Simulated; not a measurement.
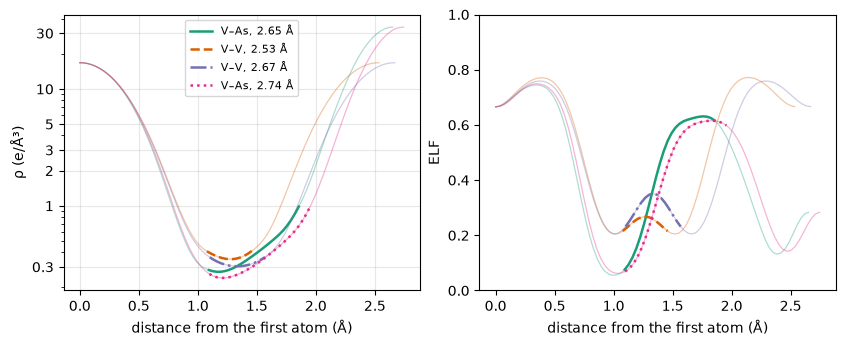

V$_{3}$As. Valence pseudo-density and electron localisation function along straight lines between neighbouring atoms. Thin, pale parts lie inside the atomic spheres.

Space group P6₃/mmc; started from the Ni3Sn (D0_19)_194 prototype, which need not be the ambient phase; computed without spin polarisation.

Level of theory: DFT PBE, scalar-relativistic, plane waves, PAW.

Core electrons are frozen (PAW), and the valence fields are smoothed inside the atomic spheres.

Compare the contacts.

Answer. V–As (2.65 Å): ρ at the midpoint is about 0.3 e/Å³; the ELF is about 0.35 at the midpoint.
V–V (2.53 Å): ρ at the midpoint is about 0.35 e/Å³; the ELF is about 0.25 at the midpoint (no shared electron pair shows on this line).
V–V (2.67 Å): ρ is about 0.3 e/Å³ halfway; the ELF is about 0.35 at the midpoint.
V–As (2.74 Å): ρ at the midpoint is about 0.27 e/Å³; the ELF is about 0.35 at the midpoint.

The PBE cell relaxation behind this (8 atoms in its input) needed 42 s on one thread of AMD EPYC 9B45 (Zen 5), with a peak memory of 0.79 GiB. The host was shared, and the program was a development build.
